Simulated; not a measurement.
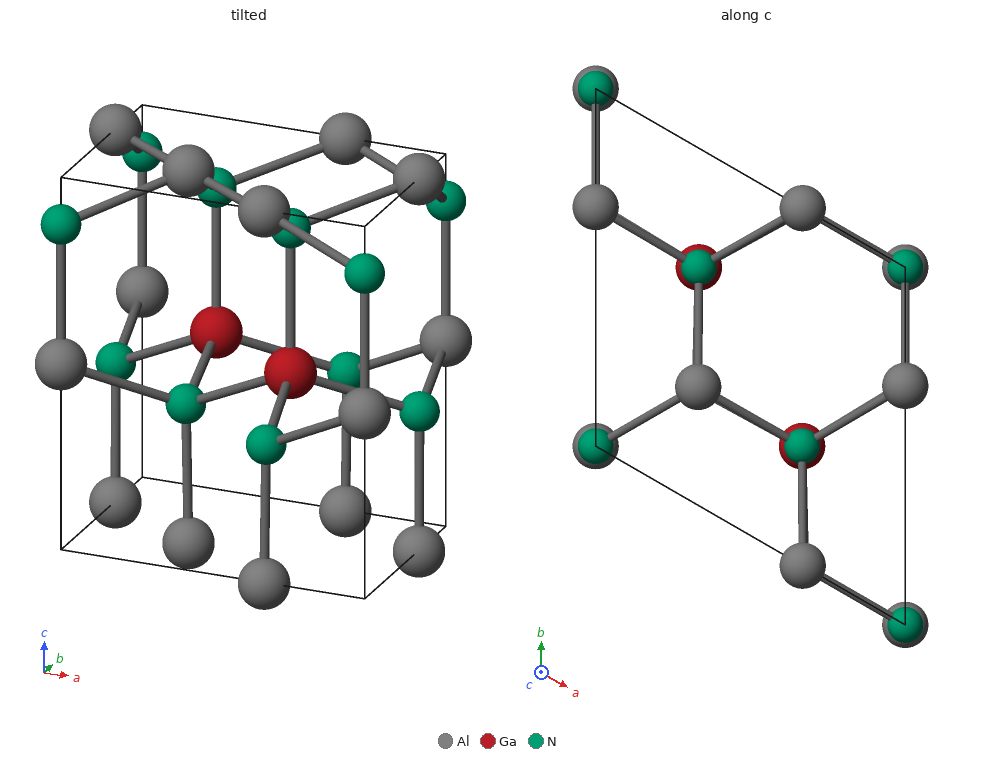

Crystal structure, ball-and-stick style, seen slightly off an axis and along the c axis. The parallelepiped is the conventional unit cell.

Al2GaN3, space group P31m (No. 157), a = 5.47 Å, b = 5.47 Å, c = 5.10 Å, α = 90.00°, β = 90.00°, γ = 120.00°.

Electronic-structure method: DFT PBE, scalar-relativistic, plane waves, PAW. Parameters: plane waves up to 420 eV, the zone sampled with 6×6×6 points, Gaussian smearing of 0.02 eV, no spin polarisation.

Q: Classify it as metallic or gapped, with the value.

A: An insulator at this level, with a gap of 3.20 eV on the k-mesh (the true edges may lie between mesh points, so the gap can be somewhat smaller).

Starting structure: a structure type filled with these elements by a generator (whether the compound takes this form wasn't checked). The picture shows the end point of a geometry optimisation with the program, DFT PBE, scalar-relativistic, plane waves, PAW.

Cost: a run of the PBE cell relaxation behind this (12 atoms in its input) took 8.2 s (wall time) on 4 threads of Intel Xeon 6975P-C (Granite Rapids), with a peak memory of 0.59 GiB. The host was shared, so the time is rough. The program was a development build.
